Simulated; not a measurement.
## Energy of Rh along an even scaling of the cell

System: Rh (Fd-3m, 2 atoms in the cell).
Method: DFT, RPBE, plane waves (420 eV) with PAW, scalar-relativistic, no spin polarisation.

The 5 runs differ only in the geometry, by an even scaling of the cell at fixed fractional positions.

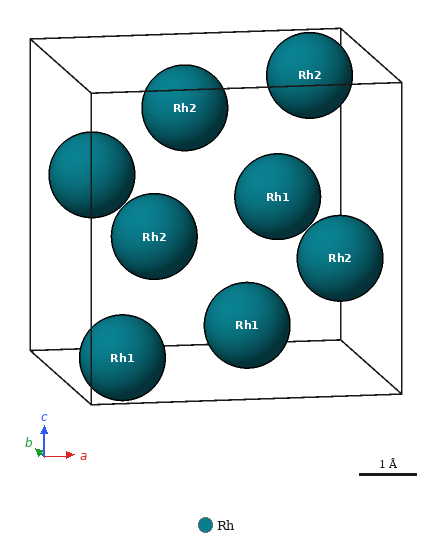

Figure 1. The structure of run 3 (spheres-only view of the cell 4 times as large as that of the calculation, set on its symmetry axes, seen slightly off an axis; atoms are numbered from 1 in the order of the input).

### Input of run 3
```yaml
crystal:
  lattice:
    - [0.0, 2.8179274522, 2.8179274522]
    - [2.8179274522, 0.0, 2.8179274522]
    - [2.8179274522, 2.8179274522, 0.0]
  atoms:
    - { symbol: Rh, position: [0.125, 0.125, 0.125] }
    - { symbol: Rh, position: [0.875, 0.875, 0.875] }
hamiltonian:
  xc: rpbe
  pseudopotentials:
    kind: paw
    paw:
      Rh: "pseudopotentials/Rh.paw"
basis:
  ecutwfc: 420
  fft_grid_basis: typed
kpoints:
  mp_grid: { grid: [11, 11, 11], shift: [0, 0, 0] }
magnetization:
  spin_polarized: false
scf:
  occupations: { method: fermi_dirac, width: 0.1 }
  lower_state_search: "off"
output:
  stress: true
```

Lattice vectors (Å) and fractional positions of run 3:
```
   0.000000    2.817927    2.817927
   2.817927    0.000000    2.817927
   2.817927    2.817927    0.000000
Rh  0.125000  0.125000  0.125000
Rh  0.875000  0.875000  0.875000
```

Run 2 differs from it as follows:
```diff
-    - [0.0, 2.8179274522, 2.8179274522]
-    - [2.8179274522, 0.0, 2.8179274522]
-    - [2.8179274522, 2.8179274522, 0.0]
+    - [0.0, 2.781326849, 2.781326849]
+    - [2.781326849, 0.0, 2.781326849]
+    - [2.781326849, 2.781326849, 0.0]
```

### Results, with one run withheld

| run | volume per atom (Å³) | free energy per atom, from the lowest run given (meV) | pressure (GPa) |
| --- | --- | --- | --- |
| 1 | 19.794 | 45.28 | 11.74 |
| 2 | 21.516 | ? | ? |
| 3 | 22.376 | 0.00 | −4.13 |
| 4 | 23.237 | 30.90 | −7.24 |
| 5 | 24.098 | 76.44 | −9.61 |

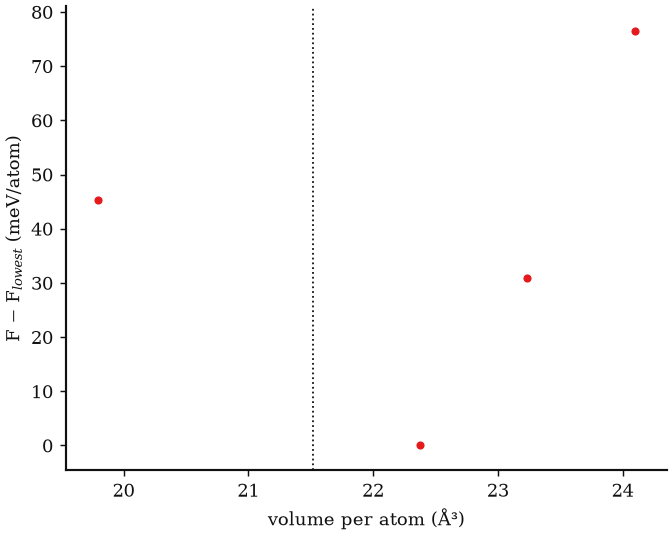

Figure 2. Free energy per atom of the runs given; the dotted line marks run 2.

Fit the runs given and predict run 2.

A quadratic polynomial in V^(−2/3) (the Birch–Murnaghan form), fitted to the 4 runs given, misses them by at most 0.45 meV per atom. With x = V^(−2/3) − 0.12632 Å⁻², it reads F = −2.0765 − 5741.8 x + 9.9789e+05 x² (meV per atom). At run 2 it gives −10.33 meV per atom, and the run itself gives −11.87. The slope of the fit gives a pressure −dF/dV of 0.09 GPa there, and the run prints −0.11 GPa. The two needn't agree exactly: the fit is approximate, and the printed stress carries an error of its own. The fit has its minimum at 21.534 Å³ per atom, where V d²F/dV² gives 110 GPa: the bulk modulus at this level, since symmetry fixes the shape and the positions.

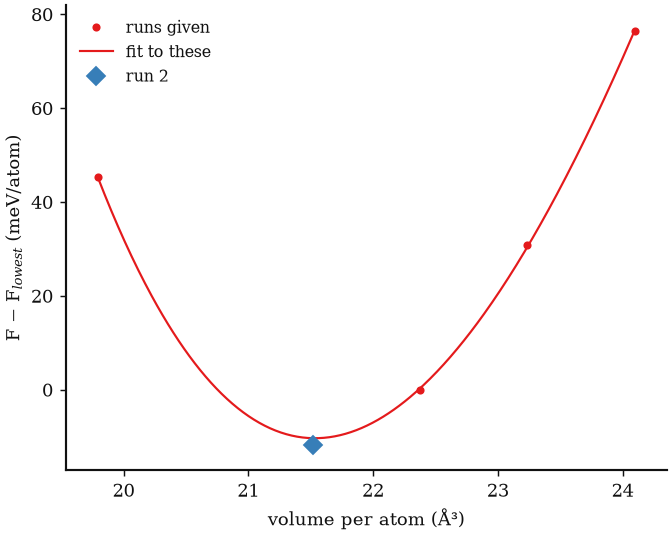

Figure 3. The fit and the withheld run.

### Output, shortened to warnings, some set-up lines, iterations and results (run 2)
```
Basis set: ecut = 420 eV, 869 PW (Γ)
Symmetry: 48 space group operations
k-points: 56 of 1331
Initial density: superposition of atomic densities (neutral atoms: chi_scale 0, normalization atom), corrected by the library's trained network
[...]
SCF iter   1: F=—  HF=-12818.748463 eV  |F-HF|=—  |Δ(HF+E_count)|=         —  Δρ=1.16e-2  dr2=5.41e-2  ethr=1.77e-3  ⟨swp⟩=6.0  Hψ=5071  notcnv=0
SCF iter   2: F=—  HF=-12818.744107 eV  |F-HF|=—  |Δ(HF+E_count)|=   4.36e-3  Δρ=7.64e-3  dr2=1.81e-2  ethr=1.59e-4  ⟨swp⟩=2.6  Hψ=2597  notcnv=0
SCF iter   3: F=—  HF=-12818.741105 eV  |F-HF|=—  |Δ(HF+E_count)|=   3.00e-3  Δρ=1.07e-3  dr2=6.06e-4  ethr=5.32e-5  ⟨swp⟩=2.8  Hψ=2217  notcnv=0
SCF iter   4: F=—  HF=-12818.741149 eV  |F-HF|=—  |Δ(HF+E_count)|=   4.36e-5  Δρ=2.28e-4  dr2=2.79e-5  ethr=1.78e-6  ⟨swp⟩=2.0  Hψ=1640  notcnv=0
SCF iter   5: F=—  HF=-12818.741161 eV  |F-HF|=—  |Δ(HF+E_count)|=   1.21e-5  Δρ=2.22e-5  dr2=2.79e-7  ethr=8.22e-8  ⟨swp⟩=2.0  Hψ=1695  notcnv=0
SCF iter   6: F=-12818.741161 eV  HF=-12818.741161 eV  |F-HF|=1.22e-8  |Δ(HF+E_count)|=   1.76e-7  Δρ=3.66e-6  dr2=4.43e-9  ethr=2.94e-10  ⟨swp⟩=4.1  Hψ=3940  notcnv=0
SCF 1 converged in 6 iterations: F = -12818.741161 eV  dr2 = 4.43e-9
SCF converged after 6 iterations
Free energy (F): -12818.741161 eV
Harris-Foulkes:  -12818.741161 eV  (|F-HF|=1.22e-8)
Internal energy: -12818.625985 eV  (E = F + TS)
E sigma→0 (E₀):  -12818.683573 eV
Entropy (-TS):   -0.115177 eV (-57.588 meV/atom)
Fermi energy:    12.839961 eV
--- Per-component energies (eV) ---
  E_band       = -490.574658
  E_kinetic    = 1142.682649
  E_local      = -4775.141670  (includes V_loc(G=0)·N_el)
  E_nonlocal   = 712.106292
  E_hartree    = 1762.473066
  E_xc         = -440.512318
  E_vxc        = -551.637063  (∫ρ·V_xc dr)
  E_paw        = -7190.090052  (= ΣΔE_a)
  E_vpaw       = -543.532690  (= ΣTr[D̂ρ^β])
  E_aug_tail   = 0.001787  (compensation charges beyond the density's cutoff)
  E_ewald      = -4029.937516
  E_core_change = -0.208222  (= ΣΔE_core)
  E_smearing   = -0.115177  (= −TS)
  E_closure    = -0.000000  (closes the sum)
  Σ components = -12818.741161   (vs F -12818.741161, Δ=0.00e0)
--- Stress (GPa, compression-positive) ---
       -0.112720      -0.000000      -0.000000
        0.000000      -0.112720      -0.000000
        0.000000      -0.000000      -0.112720
  P = ⅓ Tr σ = -0.1127 GPa (-1.127 kbar)
```

Time and hardware: 5 timed runs behind this (RPBE equation of state; inputs of 2 atoms) took 1.2 to 1.3 s of wall time each (median 1.3 s), on 2 threads of Arm Neoverse V1. The hosts were shared, so the times are rough. The program was a development build.
